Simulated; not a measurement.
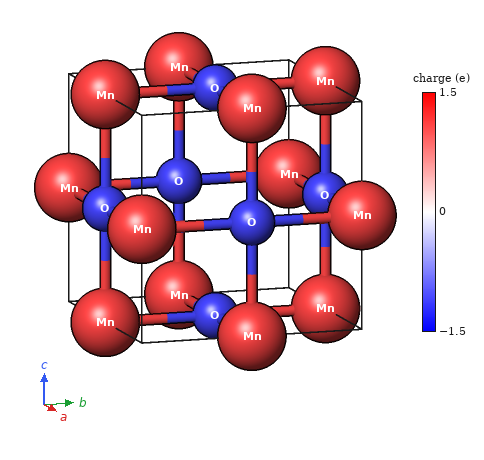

View slightly off an axis, drawn as a ball-and-stick model. The lines enclose the simulation cell; boundary atoms appear with their images. The atoms of this MnO cell are coloured by their Bader charge.

Method used: unnamed code, DFT PBE, scalar-relativistic, plane waves, PAW. It ran with wavefunction cutoff 420 eV, k-point mesh 10×10×10, Gaussian smearing of 0.1 eV, collinear spins. The state is ferromagnetic.

### Interpret the colouring.

Most positive: Mn; most negative: O. Charges: about Mn +1.1 e; O -1.1 e.

The cell started as a structure type filled with these elements by a generator (whether the compound takes this form wasn't checked). Earlier steps of the study may have refined or changed the cell and positions. A calculation with the program used it as input.

The run behind this (6 atoms in its input, 2 SCF iterations) needed 72 s of wall time on one thread of Intel Xeon at 2.8 GHz (Skylake/Cascade Lake), with a peak memory of 0.57 GiB. The host was shared, and the program was a development build.
